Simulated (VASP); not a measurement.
## TaO$_{2}$: a changed input and its effect

System: TaO$_{2}$ (R-3m, 3 atoms in the cell).
Method of run 1: Kohn-Sham DFT of a periodic cell, LDA, DFT+U, VASP PAW LDA potentials, recommended, spin-polarised (VASP 6.6.1).

The structure was built on a prototype by a generator; it need not be a known phase. 

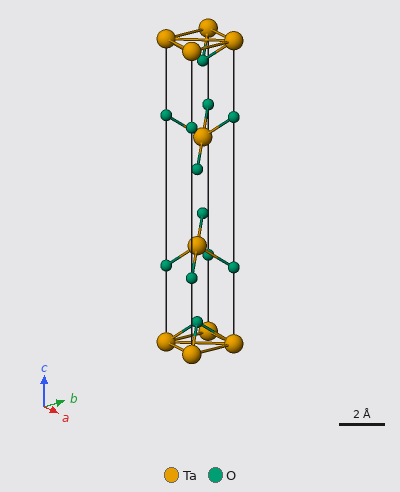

The input geometry (ball-and-stick view of the cell 3 times as large as that of the calculation, set on its symmetry axes, seen slightly off an axis). Near neighbours in the crystal (not all of them lie inside the picture): Ta has 6 O at 2.09 Å and 6 Ta at 3.06 Å; O has 3 Ta at 2.09 Å.

**INCAR, run 1**
```
SYSTEM = TaO2
ALGO = Fast
EDIFF = 1E-6
ENCUT = 520
GGA = CA
ISIF = 2
ISMEAR = 0
ISPIN = 2
LASPH = .TRUE.
LCHARG = .FALSE.
LDAU = .TRUE.
LDAUJ = 0 0
LDAUL = 2 -1
LDAUPRINT = 1
LDAUTYPE = 2
LDAUU = 8 0
LMAXMIX = 4
LORBIT = 11
LREAL = .FALSE.
LWAVE = .FALSE.
MAGMOM = 0.5 0 0
NELM = 60
PREC = Accurate
SIGMA = 0.05
```

**KPOINTS, run 1**
```
k-points
0
G
  7 7 7
  0 0 0
```

**POSCAR, run 1**
```
TaO2
1.0
    1.5280424400      0.8822157100      4.6198478000
   -1.5280424400      0.8822157100      4.6198478000
    0.0000000000     -1.7644314300      4.6198478000
Ta O
1 2
Direct
    0.0000000000      0.0000000000      0.0000000000
    0.2520000000      0.2520000000      0.2520000000
    0.7480000000      0.7480000000      0.7480000000
```

Command:
```bash
cat potpaw_LDA.64/Ta_pv/POTCAR potpaw_LDA.64/O/POTCAR > POTCAR
mpirun -np 1 vasp_std > vasp.out
```

Hardware: 1 thread of Intel Xeon (Sapphire Rapids), 64 GiB of memory available, shared host.

**OSZICAR and lines of OUTCAR (run 1)**
```
N       E                     dE             d eps       ncg     rms          rms(c)
DAV:   1     0.177459796969E+03    0.17746E+03   -0.13282E+04  2647   0.150E+03
DAV:   2    -0.240549988486E+02   -0.20151E+03   -0.19944E+03  3417   0.389E+02
DAV:   3    -0.306153994845E+02   -0.65604E+01   -0.64880E+01  3326   0.742E+01
DAV:   4    -0.306654682993E+02   -0.50069E-01   -0.49972E-01  3333   0.684E+00
DAV:   5    -0.306659316353E+02   -0.46334E-03   -0.46331E-03  3326   0.619E-01    0.261E+01
RMM:   6    -0.246755117180E+02    0.59904E+01   -0.25521E+01  3244   0.345E+01    0.118E+01
RMM:   7    -0.246454299108E+02    0.30082E-01   -0.30743E+00  3363   0.110E+01    0.586E+00
RMM:   8    -0.246719473095E+02   -0.26517E-01   -0.76801E-01  3113   0.677E+00    0.110E+00
RMM:   9    -0.246903234446E+02   -0.18376E-01   -0.21939E-01  3586   0.246E+00    0.538E-01
RMM:  10    -0.247099215199E+02   -0.19598E-01   -0.56949E-02  3421   0.151E+00    0.403E-01
RMM:  11    -0.247160080520E+02   -0.60865E-02   -0.22010E-02  3429   0.112E+00    0.323E-01
RMM:  12    -0.247172777816E+02   -0.12697E-02   -0.41402E-03  3169   0.567E-01    0.147E-01
RMM:  13    -0.247191532231E+02   -0.18754E-02   -0.28887E-03  3514   0.344E-01    0.743E-02
RMM:  14    -0.247194364153E+02   -0.28319E-03   -0.95854E-04  3540   0.168E-01    0.484E-02
RMM:  15    -0.247195387649E+02   -0.10235E-03   -0.34123E-04  3706   0.971E-02    0.214E-02
RMM:  16    -0.247195719848E+02   -0.33220E-04   -0.15610E-04  3405   0.584E-02    0.895E-03
RMM:  17    -0.247195779203E+02   -0.59355E-05   -0.25284E-05  2806   0.248E-02    0.519E-03
RMM:  18    -0.247195798183E+02   -0.18980E-05   -0.15885E-05  2580   0.173E-02    0.359E-03
RMM:  19    -0.247195803116E+02   -0.49338E-06   -0.26077E-06  2283   0.111E-02
   1 F= -.24719580E+02 E0= -.24719132E+02  d E =-.895681E-03  mag=     0.9999
[... from OUTCAR:]
  free energy    TOTEN  =       -24.71958031 eV
  energy without entropy =      -24.71868463  energy(sigma->0) =      -24.71913247
 E-fermi :   5.2987     XC(G=0): -11.5532     alpha+bet :-10.4363
  free  energy   TOTEN  =       -24.7195803116 eV
  energy  without entropy=      -24.7186846304  energy(sigma->0) =      -24.71913247
```

The input of run 2 differs as follows (lines with − go, lines with + come):
```diff
-ALGO = Fast
+ALGO = Normal
+MAGMOM = -0.15 0 0
-MAGMOM = 0.5 0 0
-k-points
+regular mesh
```

Predict how the results change.

With the same functional and potentials, run 2 lies 48.3 meV per atom higher. The net moment of the cell goes from 1.00 to 0.00 μB. The pressure goes from 4.58 to 1.82 GPa. The largest force goes from 0.662 to 0.219 eV/Å. The SCF takes 26 iterations against 19.

**OSZICAR and lines of OUTCAR (run 2)**
```
N       E                     dE             d eps       ncg     rms          rms(c)
DAV:   1     0.177448495229E+03    0.17745E+03   -0.13279E+04  2647   0.150E+03
DAV:   2    -0.241123637889E+02   -0.20156E+03   -0.19947E+03  3424   0.389E+02
DAV:   3    -0.306275205902E+02   -0.65152E+01   -0.64546E+01  3298   0.741E+01
DAV:   4    -0.306787434384E+02   -0.51223E-01   -0.51153E-01  3375   0.688E+00
DAV:   5    -0.306791942308E+02   -0.45079E-03   -0.45078E-03  3270   0.617E-01    0.260E+01
DAV:   6    -0.249552503992E+02    0.57239E+01   -0.36290E+01  3053   0.492E+01    0.114E+01
DAV:   7    -0.246744274038E+02    0.28082E+00   -0.14888E+00  3410   0.102E+01    0.624E+00
[...]
DAV:  18    -0.245745386725E+02   -0.10634E-02   -0.30855E-03  3397   0.313E-01    0.855E-02
DAV:  19    -0.245748085273E+02   -0.26985E-03   -0.16112E-03  3137   0.230E-01    0.790E-02
DAV:  20    -0.245747032533E+02    0.10527E-03   -0.19904E-04  3517   0.854E-02    0.577E-02
DAV:  21    -0.245745855126E+02    0.11774E-03   -0.50939E-04  3123   0.131E-01    0.315E-02
DAV:  22    -0.245745927302E+02   -0.72176E-05   -0.28480E-05  3319   0.314E-02    0.288E-02
DAV:  23    -0.245745639255E+02    0.28805E-04   -0.12674E-04  3004   0.694E-02    0.189E-02
DAV:  24    -0.245745560577E+02    0.78678E-05   -0.97812E-06  3172   0.200E-02    0.106E-02
DAV:  25    -0.245745516804E+02    0.43773E-05   -0.31998E-06  2682   0.120E-02    0.411E-03
DAV:  26    -0.245745517757E+02   -0.95214E-07   -0.64174E-07  1551   0.444E-03
   1 F= -.24574552E+02 E0= -.24573306E+02  d E =-.249070E-02  mag=    -0.0004
[... from OUTCAR:]
  free energy    TOTEN  =       -24.57455178 eV
  energy without entropy =      -24.57206108  energy(sigma->0) =      -24.57330643
 E-fermi :   5.7989     XC(G=0): -11.5763     alpha+bet :-10.4363
  free  energy   TOTEN  =       -24.5745517757 eV
  energy  without entropy=      -24.5720610750  energy(sigma->0) =      -24.57330643
```

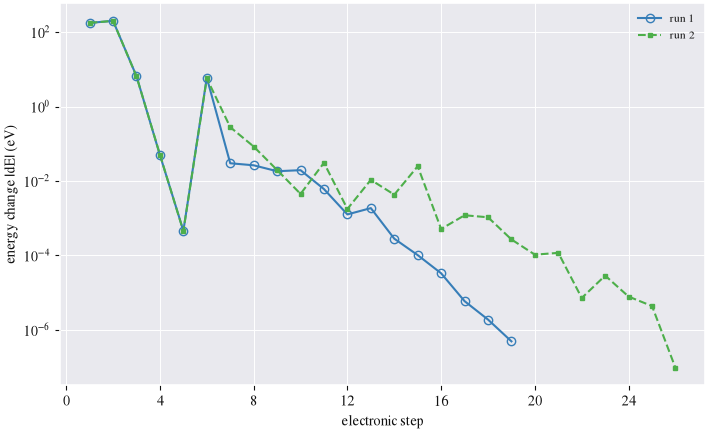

Convergence of the two runs: energy change |dE| against the electronic step. Run 1 takes 19 steps in all, and run 2 takes 26.

**The two runs side by side**

```csv
quantity,run 1,run 2
outcome,converged,converged
free energy per atom (eV),−8.2399,−8.1915
"energy per atom, smearing taken to zero (eV)",−8.2397,−8.1911
gap on the mesh (eV),0.00,0.00
net moment of the cell (μB),1.00,0.00
pressure (GPa),4.58,1.82
largest force (eV/Å),0.662,0.219
SCF iterations,19,26
irreducible k-points,44,44
plane waves at Γ,1025,1025
```

For both runs: Spin–orbit coupling is left out, which matters for Ta.

Two timed runs behind this (LDA+U single point; inputs of 3 atoms) took 1.8 min of wall time each, on one MPI rank of Intel Xeon Platinum 8488C (Sapphire Rapids). The machines were shared, so the times are rough.
